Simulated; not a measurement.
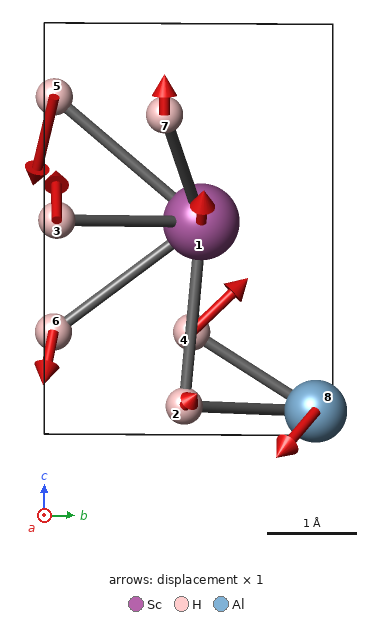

A relaxation of crystalline ScAlH6 (built on the TaNbAl6-123 type type). The starting structure is drawn; red arrows show the displacements (the part carried along by the change of the cell is left out), at their true length.

Style: ball-and-stick. Shown: the cell of the calculation, along the a axis.

Case: shaken.

Computed with DFT, PBEsol, plane waves, PAW.

Input
```yaml
crystal:
  lattice:
    - [3.2406789078, 0.0076212854, 0.0495094531]
    - [0.0076212854, 3.2456182984, -0.0082413601]
    - [0.0712648155, -0.011862765, 4.6264507488]
  atoms:
    - { symbol: Sc, position: [0.4939352985, 0.5437433723, 0.5179687035] }
    - { symbol: H, position: [0.4475122123, 0.4848683284, 0.0698529707] }
    - { symbol: H, position: [-0.0669275473, 0.0434223047, 0.5202188899] }
    - { symbol: H, position: [0.0375801866, 0.5106531225, 0.2497865145] }
    - { symbol: H, position: [0.512407121, 0.0345801908, 0.8201546176] }
    - { symbol: H, position: [0.4308587024, 0.0318497838, 0.24838856] }
    - { symbol: H, position: [0.0071157515, 0.4167671445, 0.7780064478] }
    - { symbol: Al, position: [0.009306468, -0.0592712908, 0.0589329821] }
kpoints:
  mp_grid: { grid: [6, 6, 4] }
hamiltonian:
  xc: pbesol
scf:
  occupations: { method: fermi_dirac, width: 0.05 }
relax:
  f_tol: 0.01
  cell: {}
  max_steps: 120
output:
  write_density: true
  write_potential: true
  elf: true
  volumetric_format: npy
```

Launched with:
```bash
dft run input.yaml --threads 4 --pin off --max-ram 4608MiB --backend cpu --events-out ev --progress --plain --runs-dir out
```

Which element moves most?

Answer. Hydrogen: up to 1.23 Å, against 0.86 Å for aluminium.

What happened in the run?

Answer. H5 moves most relative to the cell: 1.23 Å along [−2 0 −3]. By element the largest moves are H 1.23 Å, Al 0.86 Å, Sc 0.48 Å. The volume changes by +16.5 %, with a 3.241 → 3.976 Å (+22.7 %), b 3.246 → 3.841 Å (+18.3 %), c 4.627 → 4.188 Å (−9.5 %), α 90.3° → 62.7°, β 88.2° → 93.5°, γ 89.7° → 90.0°. Among the contacts that change: H4–Al8 2.049 → 4.188 Å, Sc1–H6 3.774 → 2.069 Å, H5–Al8 2.004 → 3.399 Å, Sc1–H6 (another image) 2.087 → 3.411 Å. New near contacts form, among them: H3–Al8 (2.54 → 1.71 Å), Sc1–H6 (another periodic image) (3.77 → 2.07 Å). Near contacts open, among them: Sc1–H3 (2.43 → 3.71 Å), Sc1–H3 (2.44 → 3.71 Å), Sc1–H6 (2.09 → 3.41 Å). Bond angles that change, for instance: Sc1–H3–Sc1 97.5° → 133.4°, Sc1–H4–Al8 102.4° → 135.9°, Sc1–H5–Sc1 98.4° → 127.0°. The space group (tolerance 0.01 Å) goes from P1 (No. 1) to Cm (No. 8). Over 36 accepted moves (41 points after the start) the energy falls by 226 meV per atom. Largest force component: 1.5 eV/Å at the start, 0.002 eV/Å at the end. Pressure: 5.36 GPa at the start and 0.01 GPa at the end. The line search rejected the trial steps at points 12, 20 of the run, counted from 0. At 3 points the geometry stayed and the basis and grid were re-selected for the new cell (energy shift of 18.1 meV per atom at most each time). Cost: 78 s on 4 threads of Arm Neoverse V1, with other jobs on the host, peak memory 0.46 GiB.
